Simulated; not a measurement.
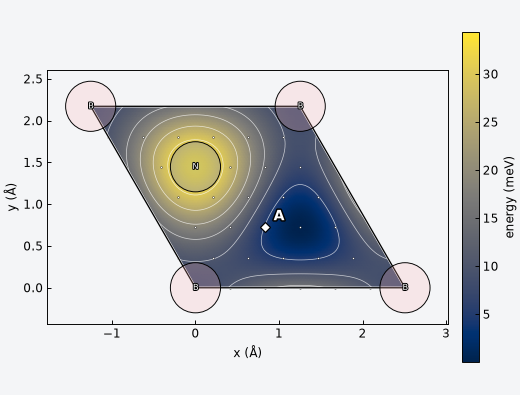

CO on a two-dimensional sheet of BN of the honeycomb type (8 atoms of substrate and one adsorbate in a 2 × 2 cell). CO (O end down) is moved over the surface cell at a fixed height above a rigid substrate; the origin of the map has the adsorbate above B1; the height is held at 2.90 Å. Places are given modulo a cell vector. The map is drawn in real space over the plane of the surface. Grid: 6 × 6 points; 10 points were computed and 26 follow by symmetry. Places are given in fractions of the 1 × 1 surface cell. All energies are given in meV relative to the lowest grid point. At a fixed height the lowest place need not be the adsorption site. Computed with an electronic-structure code, DFT PBE+D3(BJ), scalar-relativistic, plane waves, PAW. Settings: cutoff 420 eV, k-mesh 6×6×1, gaussian smearing 0.05 eV, no spin polarisation.

The picture shows a smooth colour map with a few white contour lines, dots at the grid points, labelled circles for the atoms of the top layer, the outline of one cell of the plane, the point A. Between grid points the surface is interpolated.

Question: Is A at rest? If not, where is it pushed?

Answer: A, at (3/6, 2/6) of the cell vectors, is not a stationary point. The computed force is 0.022 eV/Å in the plane, pointing right in the picture (components 0.020 and −0.007 eV/Å).

PAW datasets: the set soft_1.

The run behind this (10 atoms in its input) took 4.1 min on one thread of Arm Neoverse V1. Launch command: `dft run input.yaml --threads 1 --pin off --max-ram 3072MiB --backend cpu --events-out ev --progress --plain --runs-dir out`. The host was shared, so the time is rough. The program was a development build.
